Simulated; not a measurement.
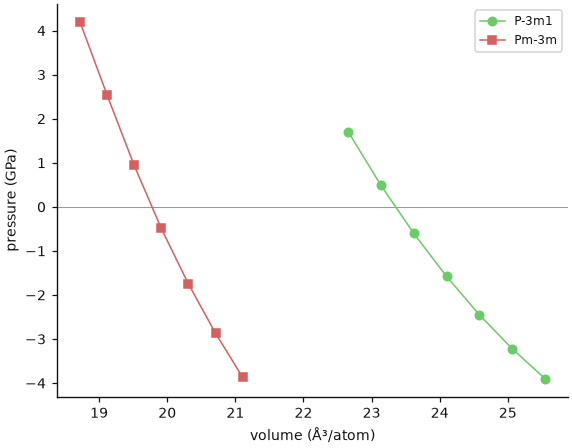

Pressure against volume, with one curve for each structure, for Ge.

Settings that differ: P-3m1: k mesh 8×8×8; Pm-3m: k mesh 10×10×10.

The fitted equilibrium volumes, smallest first, are Pm-3m 19.772, P-3m1 23.345 Å³/atom. The fitted bulk moduli, smallest first, are P-3m1 53.5, Pm-3m 69.0 GPa. For P-3m1, the pressure falls from 1.71 GPa at volume 22.65 Å³/atom to −3.90 GPa at 25.55 Å³/atom, and changes sign near 23.35 Å³/atom. For Pm-3m, the pressure falls from 4.20 GPa at volume 18.72 Å³/atom to −3.87 GPa at 21.11 Å³/atom, and changes sign near 19.78 Å³/atom.

Calculation: plane-wave DFT, no spin polarisation; energies at scaled volumes of the given cell, shape and fractions fixed, counted from the fit's minimum, third-order Birch-Murnaghan fit. Level: PBE.

occupations Fermi–Dirac; smearing width 0.05 eV; potentials built-in PAW; wave cutoff 420 eV; density cutoff 1680 eV.

Keep in mind: the atomic fractions, and in a volume scan the shape, are frozen while scaling, which makes layered, chain and framework solids too stiff.

Of two timed runs behind this (PBE equation of state), the shorter needed 5.3 s of wall time and the longer 13 s, on one thread of Intel Xeon at 2.3 GHz. The hosts were shared with other jobs. The program was a development build.
